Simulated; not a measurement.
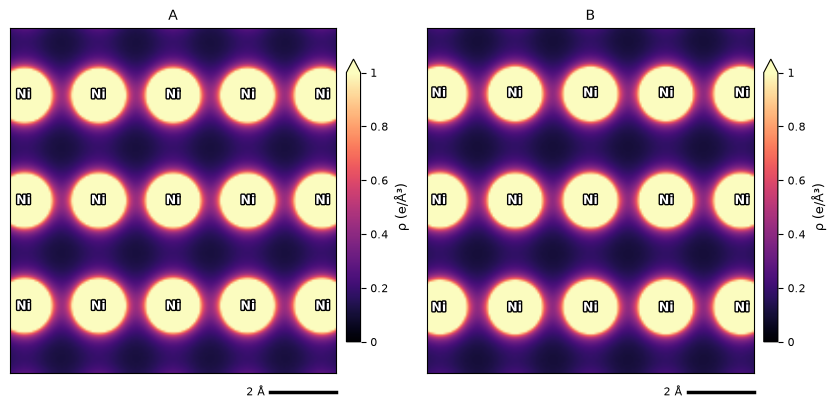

Ni. The valence pseudo-density of two cells that differ in size, on the (101) plane of each (indices in the axes of the calculation cell), at one length scale and on one colour scale; one has 11.6 and the other 12.0 Å³ an atom.

The calculation used DFT, r2SCAN, plane waves (500 eV) with PAW, scalar-relativistic.

Core electrons are frozen (PAW), and the valence fields are smoothed inside the atomic spheres.

The larger cell:

```
Ni
1.0
     2.29210    0.00000    0.00000
     0.00000    2.29210    0.00000
     0.00000    0.00000    2.29210
Ni
1
Direct
  0.00000 0.00000 0.00000
```

The smaller cell: a = 2.261 Å, b = 2.261 Å, c = 2.261 Å, α = 90.00°, β = 90.00°, γ = 90.00°.

Which panel shows the smaller cell, and what does the compression change?

Panel A is the smaller cell, by 4 % in volume. From the larger cell to the smaller, the shortest Ni–Ni contact goes from 2.29 to 2.26 Å, and the density at its midpoint from 0.4 to 0.43 e/Å³; the pressure goes from 0.0 to 7 GPa.

Time and hardware: of two timed runs behind this (r2SCAN equation of state), the shorter took 8.2 s of wall time and the longer 8.7 s, on one thread of Intel Xeon Platinum 8259CL (Skylake/Cascade Lake). The hosts were shared with other jobs. The program was a development build.
